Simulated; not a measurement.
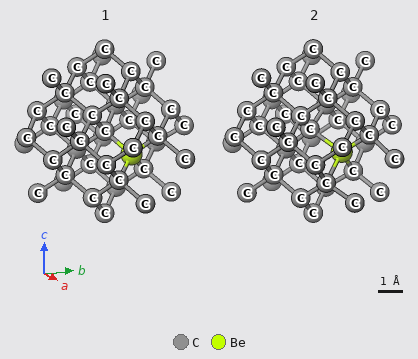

Two geometries of a defect cell of composition C$_{63}$Be (cell charge +1), drawn at one scale. One is the start of a relaxation, the other its converged end. A ball-and-stick model of the atoms within 4.2 Å of the atom that moves most (axes of the cell of the calculation (origin shifted)), seen slightly off an axis.

These are results of DFT, PBEsol, PAW, plane waves, not measurements. (plane-wave cutoff 420 eV; k-point mesh 1 × 1 × 1; mesh shifted by (0.25, 0.25, 0.25); collinear spin; atoms relaxed in a fixed cell; force threshold 0.03 eV/Å; at most 80 steps)

> Which of the two is the end point?

Structure 2 is the relaxed one. Over 9 geometry steps the energy falls by 3.896 eV per cell of the calculation. Largest force component: 5.3 eV/Å at the start, 0.022 eV/Å at the end. The largest moves, 0.18 Å, are those of C atoms. Largest moves by element: C 0.18 Å, Be 0.13 Å. The cell stays as it was. Some distances before and after: Be–C 1.517 → 1.814 Å, Be–C 1.505 → 1.682 Å, Be–C 1.537 → 1.683 Å, C–C 1.582 → 1.479 Å. Among the angles between lasting bonds that change: C–C–Be 112.0° → 98.3°, C–C–Be 109.2° → 98.2°, C–C–C 112.7° → 102.9°.

Limits of the set-up: the periodic images lie only 7.1 Å apart, so the values are limited by the cell's size; the cell is charged, on a uniform background, and energies carry no finite-size correction.

Cost: the PBEsol relaxation behind this (64 atoms in its input) took 58 s of wall time on 7 threads of Arm Neoverse V2. Command: `dft run in.yaml --threads 7 --pin off --max-ram 13300MiB --runs-dir r --events-out ev --progress --plain`. The host was shared, so the time is rough. The program was a development build.
